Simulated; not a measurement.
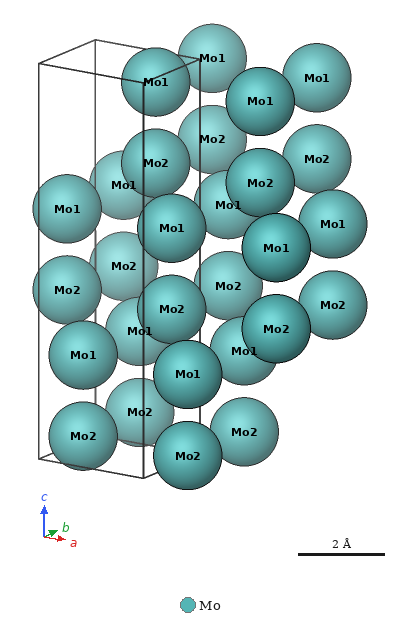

**Figure 1.** The structure (spheres-only view of the cell 3 times as large as that of the calculation, set on its symmetry axes, repeated 2 × 2 × 1, seen slightly off an axis; atoms are numbered from 1 in the order of the input). An atom can appear more than once, as a periodic image.

## Mo: a changed input and its effect

System: Mo (R-3m, 2 atoms in the cell).
Method of the first run: DFT, LDA, all-electron LAPW, scalar-relativistic, no spin polarisation.

The structure was built on a prototype by a generator; it need not be a known phase. Text and figures count atoms from 1; the logs count them from 0 in places.

### Input, the first run
```yaml
crystal:
  lattice:
    - [0.0, 2.704143159, 2.704143159]
    - [2.704143159, 0.0, 2.704143159]
    - [2.704143159, 2.704143159, 0.0]
  atoms:
    - { symbol: Mo, position: [-0.1925, -0.1025, -0.1025] }
    - { symbol: Mo, position: [0.1925, 0.1025, 0.1025] }
kpoints:
  mp_grid: { grid: [10, 10, 10] }
scf:
  occupations: { method: fermi_dirac, width: 0.05 }
hamiltonian:
  xc: lda
  pseudopotentials: { kind: all_electron, lapw: { basis_error: 0.001 } }
output:
  forces: true
  stress: true
  eigenvalues: true
  populations: true
```

Command:
```bash
dft run input.yaml --threads 1 --pin off --max-ram 2048MiB --backend cpu --events-out ev --progress --plain --runs-dir out
```

Hardware: 1 thread of Arm Neoverse V1, 112 GiB of memory available, shared host.

### Output, shortened to warnings, some set-up lines, iterations and results (the first run)
```
Basis set: ecut = 503.61865053640986 eV, 965 PW (Γ), exchange–correlation at level 2
Symmetry: 12 space group operations
k-points: 116 of 1000
Initial density: superposition of atomic densities (chi_scale 0.1, normalization cell)
[...]
SCF iter   1: F=—  HF=-220124.360204 eV  |F-HF|=—  |Δ(HF+E_count)|=         —  Δρ=5.45e-2  dr2=8.16e-1  ethr=1.27e-3  ⟨swp⟩=2.0  Hψ=28653  notcnv=0
SCF iter   2: F=—  HF=-220124.072629 eV  |F-HF|=—  |Δ(HF+E_count)|=   2.88e-1  Δρ=2.27e-2  dr2=2.16e-1  ethr=1.27e-3  ⟨swp⟩=3.0  Hψ=14782  notcnv=0
SCF iter   3: F=—  HF=-220123.984065 eV  |F-HF|=—  |Δ(HF+E_count)|=   8.86e-2  Δρ=5.09e-3  dr2=9.01e-3  ethr=1.41e-5  ⟨swp⟩=2.0  Hψ=23130  notcnv=0
SCF iter   4: F=—  HF=-220123.980365 eV  |F-HF|=—  |Δ(HF+E_count)|=         —  Δρ=9.76e-4  dr2=1.95e-4  ethr=1.41e-5  ⟨swp⟩=3.0  Hψ=13248  notcnv=0
SCF iter   5: F=—  HF=-220123.980318 eV  |F-HF|=—  |Δ(HF+E_count)|=   4.62e-5  Δρ=1.85e-4  dr2=6.70e-6  ethr=3.04e-7  ⟨swp⟩=2.0  Hψ=12236  notcnv=0
SCF iter   6: F=—  HF=-220123.980318 eV  |F-HF|=—  |Δ(HF+E_count)|=   2.49e-7  Δρ=3.43e-5  dr2=3.03e-7  ethr=1.05e-8  ⟨swp⟩=2.0  Hψ=12236  notcnv=0
SCF iter   7: F=-220123.980318 eV  HF=-220123.980318 eV  |F-HF|=3.38e-8  |Δ(HF+E_count)|=   3.92e-8  Δρ=6.69e-6  dr2=2.01e-8  ethr=4.74e-10  ⟨swp⟩=2.1  Hψ=12247  notcnv=0
SCF 1 converged in 7 iterations: F = -220123.980318 eV  dr2 = 2.01e-8
SCF converged after 7 iterations
Free energy (F): -220123.980318 eV
Harris-Foulkes:  -220123.980318 eV  (|F-HF|=3.38e-8)
Internal energy: -220123.966044 eV  (E = F + TS)
E sigma→0 (E₀):  -220123.973181 eV
Entropy (-TS):   -0.014274 eV (-7.137 meV/atom)
Fermi energy:    16.987423 eV
--- Per-component energies (eV) ---
  E_band       = -10303.613171
  E_kinetic    = 228067.873711
  E_xc         = -6518.060554
  E_electrostatic = -441673.779201  (all electrons and nuclei)
  E_smearing   = -0.014274  (= −TS)
  E_closure    = 0.000000  (closes the sum)
  E_atoms      = -220105.280654  (free atoms, spherical and without spin; not in F)
  Σ components = -220123.980318   (vs F -220123.980318, Δ=0.00e0)
  Basis errors (estimates in eV, not in F): energy 5.1e-4 per atom: plane waves 4.6e-4 (2.8e-4 summed), levels above the bands 5.8e-63, relativity 6.0e-8, radial functions 4.8e-5, core shells 2.9e-10; eigenvalues (radial functions only) 6.9e-7; not estimated: angular momenta, meshes, grids; target …
--- Forces (eV/Å), atoms counted from 1 ---
  atom   1  Mo    -3.72390855     3.72390855     3.72390855
  atom   2  Mo     3.72390855    -3.72390855    -3.72390855
  max |Σ_I F_I| component: 4.44e-16 eV/Å
--- Stress (GPa, compression-positive) ---
       26.213045     -21.608528     -21.608528
      -21.608528      26.213045      21.608528
      -21.608528      21.608528      26.213045
  P = ⅓ Tr σ = 26.2130 GPa (262.130 kbar)
--- Löwdin populations: 2 sites ---
  site symbol       q [e]
     0     Mo     41.9537
     1     Mo     41.9537
  spilling = 0.001101 (of n_electrons = 84.000000)
```

The input of the second run differs as follows (lines with − go, lines with + come):
```diff
-  mp_grid: { grid: [10, 10, 10] }
+  mp_grid: { grid: [5, 5, 5] }
+  hubbard: { sites: [{ species: Mo, l: d, u_eff: 2.0 }], double_counting: amf }
```

What does this change do to the results?

The total energies belong to different models, so their difference says nothing on which is more stable or more accurate. The pressure goes from 26.21 to 26.72 GPa. The largest force goes from 6.450 to 6.160 eV/Å. The number of SCF iterations is the same. The irreducible k-points go from 116 to 19. On the same kind of shared host the second run took about 0.22 times as long.

### Output, shortened to warnings, some set-up lines, iterations and results (the second run)
```
Basis set: ecut = 503.61865053640986 eV, 965 PW (Γ), exchange–correlation at level 2
Symmetry: 12 space group operations
k-points: 19 of 125
Initial density: superposition of atomic densities (chi_scale 0.1, normalization cell)
[...]
SCF iter   1: F=—  HF=-220124.375408 eV  |F-HF|=—  |Δ(HF+E_count)|=         —  Δρ=5.49e-2  dr2=8.16e-1  ethr=1.27e-3  ⟨swp⟩=2.1  Hψ=4692  notcnv=0
SCF iter   2: F=—  HF=-220124.145904 eV  |F-HF|=—  |Δ(HF+E_count)|=   2.30e-1  Δρ=2.55e-2  dr2=3.10e-1  ethr=1.27e-3  ⟨swp⟩=3.0  Hψ=2429  notcnv=0
SCF iter   3: F=—  HF=-220124.014596 eV  |F-HF|=—  |Δ(HF+E_count)|=   1.31e-1  Δρ=5.86e-3  dr2=1.32e-2  ethr=2.07e-5  ⟨swp⟩=2.0  Hψ=3843  notcnv=0
SCF iter   4: F=—  HF=-220124.009382 eV  |F-HF|=—  |Δ(HF+E_count)|=         —  Δρ=1.17e-3  dr2=2.55e-4  ethr=2.06e-5  ⟨swp⟩=3.0  Hψ=2239  notcnv=0
SCF iter   5: F=—  HF=-220124.009368 eV  |F-HF|=—  |Δ(HF+E_count)|=   1.42e-5  Δρ=2.35e-4  dr2=9.80e-6  ethr=3.99e-7  ⟨swp⟩=2.0  Hψ=2006  notcnv=0
SCF iter   6: F=—  HF=-220124.009365 eV  |F-HF|=—  |Δ(HF+E_count)|=   3.43e-6  Δρ=5.72e-5  dr2=5.60e-7  ethr=1.53e-8  ⟨swp⟩=2.1  Hψ=2008  notcnv=0
SCF iter   7: F=-220124.009365 eV  HF=-220124.009365 eV  |F-HF|=2.54e-8  |Δ(HF+E_count)|=   1.02e-7  Δρ=1.16e-5  dr2=3.93e-8  ethr=8.75e-10  ⟨swp⟩=2.0  Hψ=2006  notcnv=0
SCF 1 converged in 7 iterations: F = -220124.009365 eV  dr2 = 3.93e-8
SCF converged after 7 iterations
Free energy (F): -220124.009365 eV
Harris-Foulkes:  -220124.009365 eV  (|F-HF|=2.54e-8)
Internal energy: -220123.998923 eV  (E = F + TS)
E sigma→0 (E₀):  -220124.004144 eV
Entropy (-TS):   -0.010442 eV (-5.221 meV/atom)
Fermi energy:    16.967096 eV
--- Per-component energies (eV) ---
  E_band       = -10304.934293
  E_kinetic    = 228068.328649
  E_xc         = -6518.001830
  E_hubbard    = -0.021138  (on-site DFT+U / exact-exchange correction)
  E_vhub       = -0.042274  (the Hubbard potential's part of the band-sum identity)
  E_electrostatic = -441674.304604  (all electrons and nuclei)
  E_smearing   = -0.010442  (= −TS)
  E_closure    = 0.000000  (closes the sum)
  E_atoms      = -220105.280654  (free atoms, spherical and without spin; not in F)
  Σ components = -220124.009365   (vs F -220124.009365, Δ=0.00e0)
  Basis errors (estimates in eV, not in F): energy 4.9e-4 per atom: plane waves 4.6e-4 (2.8e-4 summed), levels above the bands 1.4e-69, relativity 6.0e-8, radial functions 3.7e-5, core shells 2.9e-10; eigenvalues (radial functions only) 6.8e-7; not estimated: angular momenta, meshes, grids; target …
DFT+U double counting: amf (around mean field; hamiltonian.hubbard.double_counting)
--- Forces (eV/Å), atoms counted from 1 ---
  atom   1  Mo    -3.55640745     3.55640745     3.55640745
  atom   2  Mo     3.55640745    -3.55640745    -3.55640745
  max |Σ_I F_I| component: 1.33e-15 eV/Å
--- Stress (GPa, compression-positive) ---
       26.717639     -22.374539     -22.374539
      -22.374539      26.717639      22.374539
      -22.374539      22.374539      26.717639
  P = ⅓ Tr σ = 26.7176 GPa (267.176 kbar)
Occupation matrices written to [file]
--- Löwdin populations: 2 sites ---
  site symbol       q [e]
     0     Mo     41.9537
     1     Mo     41.9537
  spilling = 0.001103 (of n_electrons = 84.000000)
```

### The two runs side by side

```tsv
quantity	the first run	the second run
outcome	converged	converged
free energy per atom (eV)	−110061.9902	−110062.0047
energy per atom, smearing taken to zero (eV)	−110061.9866	−110062.0021
pressure (GPa)	26.21	26.72
largest force (eV/Å)	6.450	6.160
SCF iterations	7	7
irreducible k-points	116	19
plane waves at Γ	965	965
wall time (shared host)	86 s	19 s
```

For the first run: The cell is under a pressure of 26 GPa at this level, so it is not at its equilibrium volume. For the second run: These settings are looser than, or depart from, a standard set-up, so the numbers are not reference values for this system.
